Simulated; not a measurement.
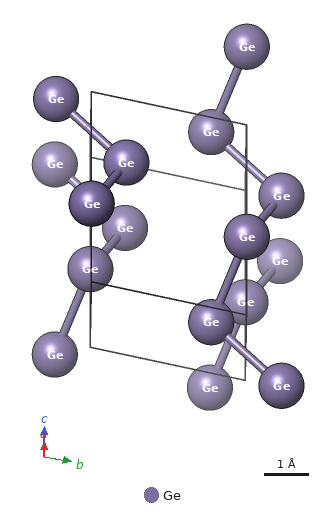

This is the input geometry for a relaxation of a crystal of Ge (built on the trigonal selenium_152 type) (coarse preliminary run). The picture is a ball-and-stick view of the cell of the calculation, seen from a free direction.

Case: trigonal selenium type (P3_121, No. 152).

Level of theory: DFT r2SCAN, scalar-relativistic, plane waves, PAW.

Input file:
```yaml
crystal:
  lattice:
    - [4.1437142536, 0.0, 0.0]
    - [-2.0718571268, 3.5885618097, 0.0]
    - [0.0, 0.0, 4.701182531]
  atoms:
    - { symbol: Ge, position: [0.2254, 0.0, 0.3333333333] }
    - { symbol: Ge, position: [0.0, 0.2254, 0.6666666667] }
    - { symbol: Ge, position: [0.7746, 0.7746, 0.0] }
basis:
  ecutwfc: 500
kpoints:
  mp_grid: { grid: [6, 6, 4] }
hamiltonian:
  xc: r2scan
scf:
  occupations: { method: gaussian, width: 0.1 }
  lower_state_search: "off"
output:
  forces: true
  stress: true
  eigenvalues: true
relax:
  adjacent_minimum: "off"
  f_tol: 0.04
  max_steps: 70
  cell: { stress_tol: 0.4 }
```

Predict the outcome.

Answer. After 6 accepted moves (9 points after the start) the energy has fallen by 1.690 eV per cell of the calculation. The largest force component goes from 3.6 to under 0.0001 eV/Å. The pressure goes from 6.60 to −0.01 GPa. The line search rejected the trial steps at points 5, 7 of the run, counted from 0. At 1 point the geometry stayed and the basis and grid were re-selected for the new cell (energy shift of 2.4 meV per cell of the calculation at most each time). The largest moves relative to the cell, 0.41 Å, are those of Ge1, Ge2 and Ge3. Ge1 goes along +a. The drawn cell changes as follows: a = b 4.144 → 3.778 Å (−8.8 %), c 4.701 → 4.639 Å (−1.3 %); the volume changes by −18.0 %. Among the contacts that change: Ge1–Ge2 3.261 → 2.674 Å, Ge1–Ge2 (another image) 2.252 → 2.674 Å. Among the angles between lasting bonds that change: Ge2–Ge1–Ge3 103.1° → 90.1°. The space group (tolerance 0.01 Å) goes from P3_121 (No. 152) to Pm-3m (No. 221). The run took about 120 core-seconds on a shared host.

The structure at the end:

```
CELL_PARAMETERS angstrom
3.77775 0.00000 0.00000
-1.88888 3.27163 0.00000
0.00000 0.00000 4.63854
ATOMIC_POSITIONS crystal
Ge 0.33334 0.00000 0.33333
Ge 0.00000 0.33334 0.66667
Ge 0.66666 0.66666 0.00000
```

The end point in the same view:

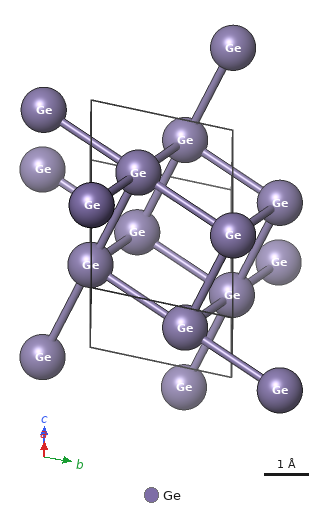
